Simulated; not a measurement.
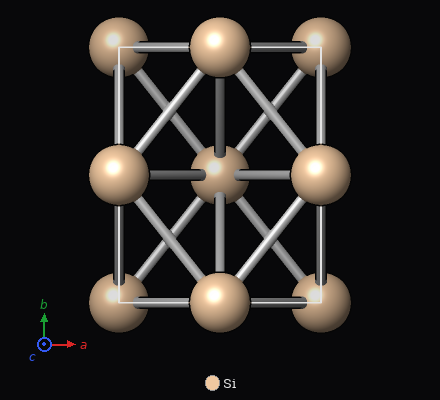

The structure, seen along [001]; the drawing may span several cells.

Given this structure, the end point of a relaxation with DFT PBE, scalar-relativistic, plane waves, PAW; the starting structure was generated, so it need not be a known form of this composition, written in its standard cell:

```
Si
1.0
     3.27804    0.00000    0.00000
     0.00000    4.14400    0.00000
     0.00000    0.00000    4.29425
Si
4
Direct
  0.50000 0.00000 0.00000
  0.50000 0.50000 0.50000
  0.00000 0.00000 0.50000
  0.00000 0.50000 0.00000
```

Q: Predict the [001] zone-axis pattern (80 kV, kinematic, B = 0.5 Å²).

A: The spots form a rectangular net whose two shortest vectors correspond to d = 2.07 Å and 1.64 Å, 90.0° apart. They are 0 2 0 and 2 0 0. The pattern has symmetry 2mm. The lattice centring (F) removes all reflections that break h + k = 2n, h + l = 2n.

Strongest reflections with d > 0.80 Å, one of each family (|F|² from tabulated Gaussian fits of the electron scattering factors, times a small damping for the curvature of the Ewald sphere):

```csv
hkl,d (Å),I (strongest = 100)
0 2 0,2.072,100
2 0 0,1.639,51
2 2 0,1.285,24
0 4 0,1.036,12
2 4 0,0.876,7
4 0 0,0.820,5
```

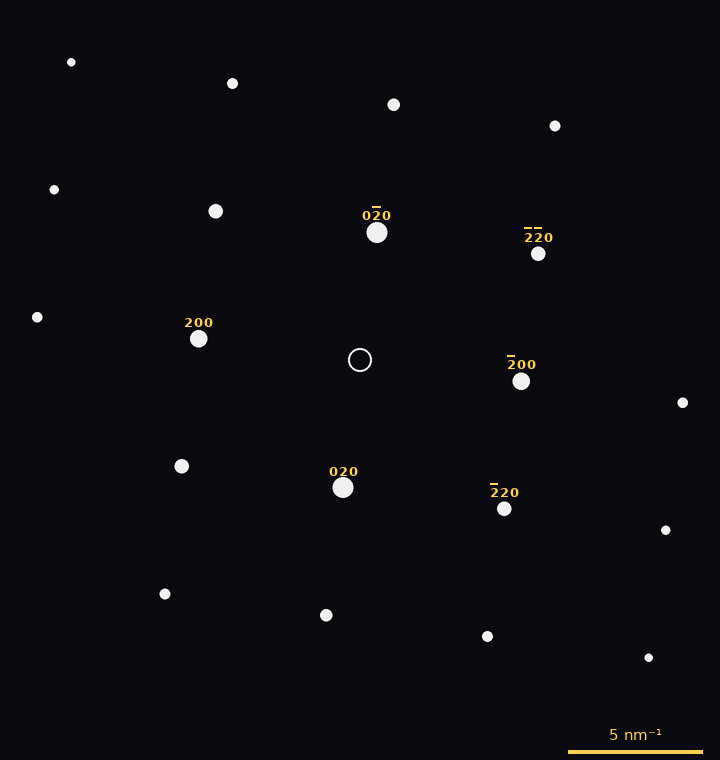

Calculated pattern, seen from the source side with [001] pointing towards the source.

The PBE cell relaxation behind this needed 4.5 min of wall time on one thread (processor not recorded). The program was a development build.
